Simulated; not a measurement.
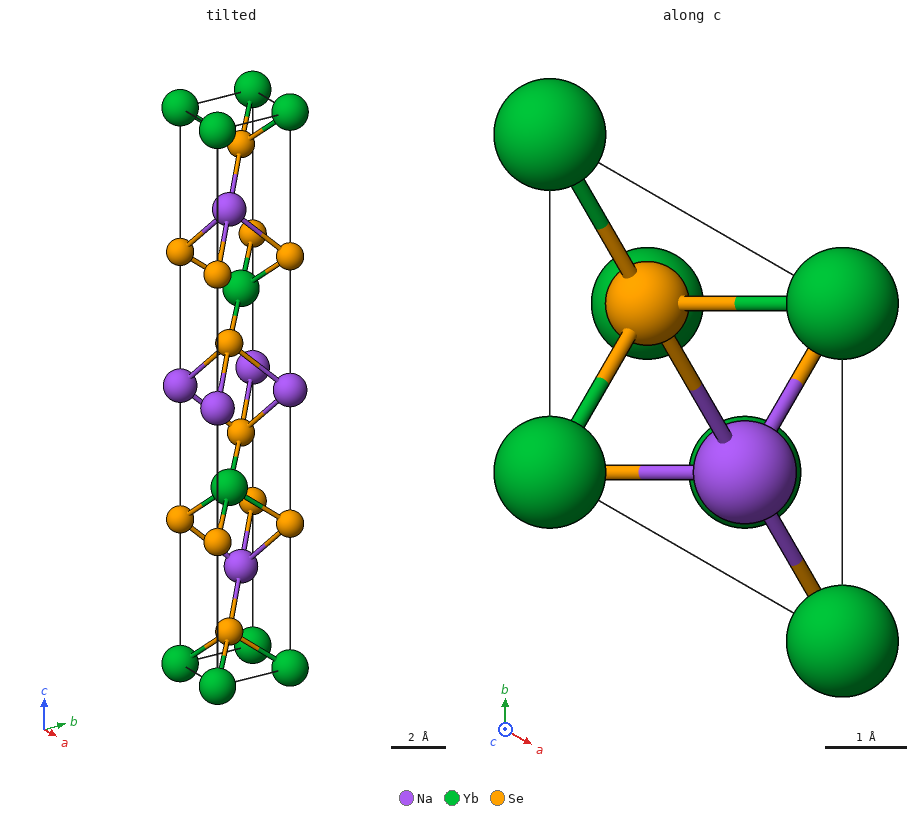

Shown here is a ball-and-stick view of the crystal, taken slightly off an axis and along the c axis. The frame is the conventional unit cell; atoms at its boundary are shown with their periodic copies.

Treated as bonds: Na–Se up to 3.72 Å, Se–Yb up to 3.66 Å (cut-off distances).

**Read off the composition.**

NaYbSe2. The cell holds 3 Na, 3 Yb, 6 Se, counting shared atoms by their share.

**State the lattice type.**

Rhombohedral (trigonal R) lattice; the crystal system is trigonal.

**Give the space group.**

R-3m (No. 166), with Na on 3b, Yb on 3a and Se on 6c.

**What is the name of this structure type?**

Α-NaFeO₂ type.

Provenance: a structure type known for this compound. It was relaxed at fixed volume with DFT PBE, scalar-relativistic, plane waves, PAW.
